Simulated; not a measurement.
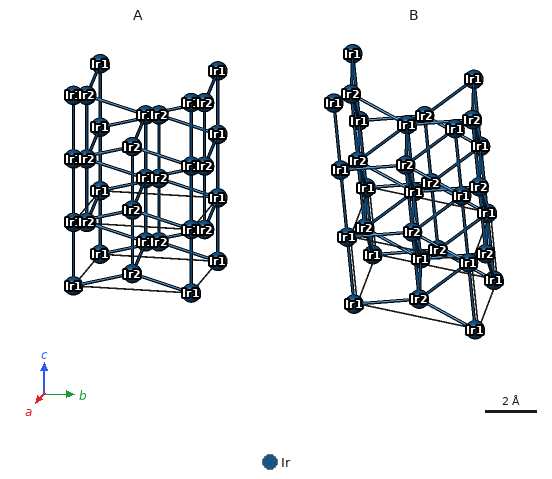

Two geometries of crystalline Ir (a generated structure, set up in I4_1/amd), drawn at one scale. One is the start of a relaxation, the other its converged end. A ball-and-stick model of the conventional cell (2 times the calculation's cell), repeated 1 × 1 × 3 with one cell outlined, seen slightly off an axis. Lengths and directions refer to the drawn axes.

Theory: DFT, PBE, plane waves (420 eV) with PAW, scalar-relativistic. (plane-wave cutoff 420 eV; k-point mesh 14 × 14 × 9; occupations fermi dirac; smearing width 0.1 eV; no spin polarisation; cell and atoms relaxed; force threshold 0.01 eV/Å; at most 60 steps)

> Which of the two is the end point?

Structure B is the relaxed one. Phase: beta-Sn type. After 19 accepted moves (22 points after the start) the energy has fallen by 364 meV per atom. The largest force component goes from 0.0033 to 0.0022 eV/Å. Pressure: 29.30 GPa at the start and −0.01 GPa at the end. The line search rejected the trial step at point 11 of the run, counted from 0. At 2 points the geometry stayed and the basis and grid were re-selected for the new cell (energy shift of 30.5 meV per atom at most each time). The largest moves relative to the cell, 0.15 Å, are those of Ir1 and Ir2. Ir1 goes along [1 −1 0]. The drawn cell changes as follows: a = b 4.775 → 5.048 Å (+5.7 %), c 2.607 → 2.681 Å (+2.8 %), α 90.0° → 105.4°, β 90.0° → 105.4°, γ 90.0° → 80.9°; the volume changes by +6.4 %. Near-neighbour distances that change, for instance: Ir1–Ir2 3.086 → 2.615 Å, Ir1–Ir2 (another image) 2.475 → 2.641 Å, Ir1–Ir2 (another image) 2.475 → 2.615 Å, Ir1–Ir1 2.607 → 2.681 Å. Among the angles between lasting bonds that change: Ir2–Ir1–Ir2 94.0° → 118.2°, Ir1–Ir1–Ir2 74.7° → 59.2°, Ir1–Ir1–Ir2 105.3° → 120.8°. The space group (tolerance 0.01 Å) goes from I4_1/amd (No. 141) to Cmcm (No. 63). The run took 8.8 min on 1 thread of Intel(R) Xeon(R) Platinum 8259CL CPU @ 2.50GHz (Skylake/Cascade Lake) (shared host), peak memory 0.71 GiB.
